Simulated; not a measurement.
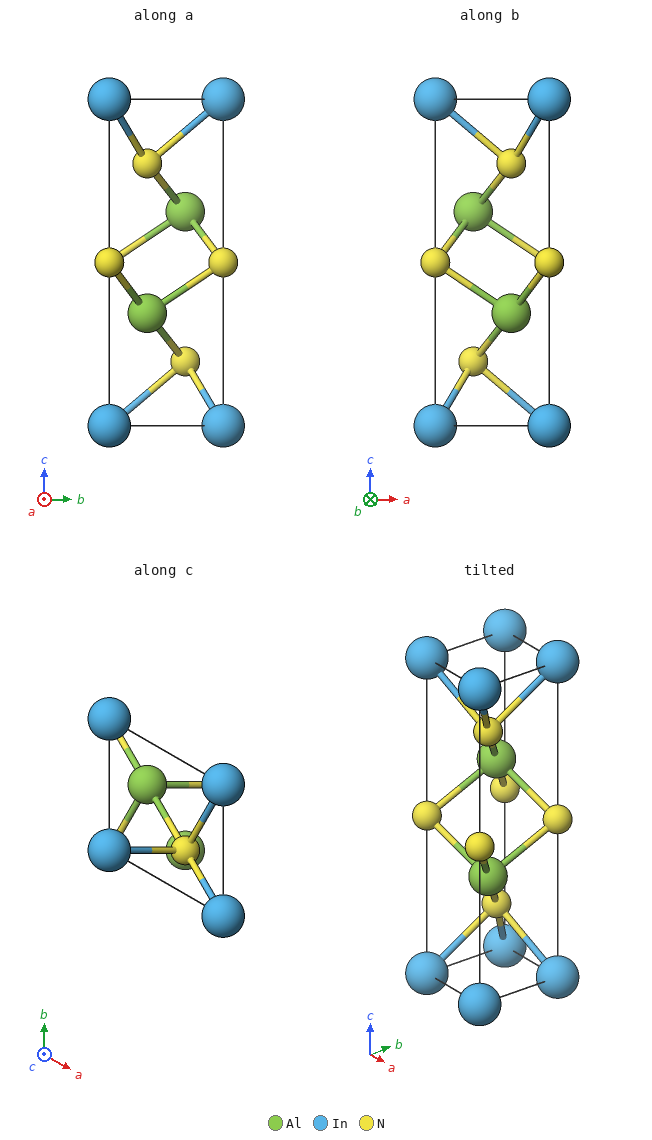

Ball-and-stick representation of a periodic structure, projected along the a axis, along the b axis, along the c axis and slightly off an axis. The outline marks the conventional unit cell.

Lattice parameters: a = 3.0275 Å, b = 3.0275 Å, c = 7.5186 Å, α = 90.000°, β = 90.000°, γ = 120.000°.

> From the views, write a CIF in P1 with every atom of the cell, with free fractional coordinates to two decimals.

```cif
data_structure
_symmetry_space_group_name_H-M 'P 1'
_symmetry_Int_Tables_number 1
_cell_length_a 3.0275
_cell_length_b 3.0275
_cell_length_c 7.5186
_cell_angle_alpha 90.000
_cell_angle_beta 90.000
_cell_angle_gamma 120.000
_cell_volume 59.68
loop_
_atom_site_label
_atom_site_type_symbol
_atom_site_fract_x
_atom_site_fract_y
_atom_site_fract_z
_atom_site_occupancy
Al1 Al 0.3333 0.6667 0.66 1
Al2 Al 0.6667 0.3333 0.34 1
In1 In 0.00 0.00 0.00 1
N1 N 0.3333 0.6667 0.20 1
N2 N 0.6667 0.3333 0.80 1
N3 N 0.00 0.00 0.50 1
```

The cell started as a structure type filled with these elements by a generator (whether the compound takes this form wasn't checked). Earlier steps of the study may have refined or changed the cell and positions. It was run through an electronic-structure code as a DFT input.

The PBE single point behind this (12 atoms in its input) took 8.5 s of wall time on one thread of AMD EPYC (Zen 3), with a peak memory of 0.43 GiB. The command was `dft run input.yaml --threads 1 --pin off --max-ram 2560MiB --backend cpu --events-out ev --progress --plain --runs-dir out`. The host was shared, and the program was a development build.
